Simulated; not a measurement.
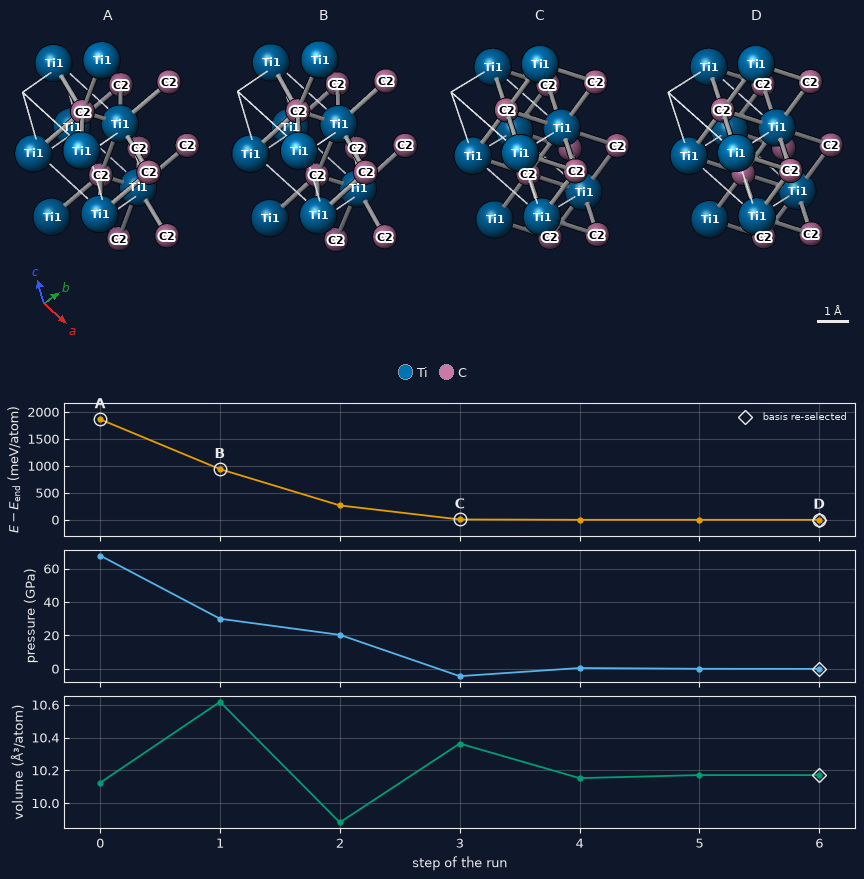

Frames of a relaxation of a crystal of TiC (a generated structure, set up in I4mm) (coarse preliminary run), marked on the history of the run. A ball-and-stick model of the cell of the calculation, seen slightly off an axis.

Method: DFT PBE, scalar-relativistic, plane waves, PAW.

The input:
```yaml
crystal:
  lattice:
    - [-1.55617747, 1.55617747, 2.09046553]
    - [1.55617747, -1.55617747, 2.09046553]
    - [1.55617747, 1.55617747, -2.09046553]
  atoms:
    - { symbol: Ti, position: [0.92837338, 0.92837338, 0.0] }
    - { symbol: C, position: [0.57162662, 0.57162662, 0.0] }
basis:
  ecutwfc: 420
kpoints:
  mp_grid: { grid: [8, 8, 8] }
hamiltonian:
  xc: pbe
scf:
  occupations: { method: gaussian, width: 0.1 }
  lower_state_search: "off"
output:
  forces: true
  stress: true
  eigenvalues: true
relax:
  adjacent_minimum: "off"
  f_tol: 0.04
  max_steps: 70
  cell: { stress_tol: 0.4 }
```

Command:
```bash
dft run input.yaml --threads 1 --pin off --max-ram 2048MiB --backend cpu --events-out ev --progress --plain --runs-dir out
```

> Describe the path.

The energy falls by 1864 meV per atom in 5 accepted moves (6 points after the start). The largest force component goes from 17 to 0.00029 eV/Å. Pressure: 67.86 GPa at the start and −0.05 GPa at the end. The SCF was repeated once at an unchanged geometry on a basis and grid sized afresh for the cell, which shifted the energy by 0.2 meV per atom at most. The largest moves relative to the cell, 0.31 Å, are those of Ti1 and C2. Ti1 goes along [1 1 0]. By element the largest moves are Ti 0.31 Å, C 0.31 Å. The volume changes by +0.5 %, with a = b = c 3.035 → 3.064 Å (+0.9 %), α 118.3° → 120.0°, β 118.3° → 120.0°, γ 92.9° → 90.0°. Near-neighbour distances that change, for instance: Ti1–C2 1.492 → 2.166 Å, Ti1–C2 (another image) 2.689 → 2.166 Å, Ti1–C2 (another image) 2.281 → 2.167 Å, Ti1–Ti1 3.112 → 3.065 Å. New near contacts form: Ti1–C2 (2.69 → 2.17 Å). Among the angles between lasting bonds that change: C2–Ti1–C2 149.6° → 180.0°, Ti1–C2–Ti1 149.6° → 180.0°, C2–Ti1–C2 105.2° → 90.0°. The space group (tolerance 0.01 Å) goes from I4mm (No. 107) to Fm-3m (No. 225). Cost: 6.5 s on 1 thread of Intel(R) Xeon(R) 6975P-C (Granite Rapids) (shared host), peak memory 0.37 GiB. Energy changes below include the shifts from bases selected anew. From step 0 to 1: Ti and C atoms move most (0.05 Å), volume +4.9 %, energy −924 meV per atom. From step 1 to 3: Ti and C atoms move most (0.26 Å), volume −2.4 %, energy −934 meV per atom. From step 3 to 6: volume −1.9 %, energy −6.3 meV per atom.
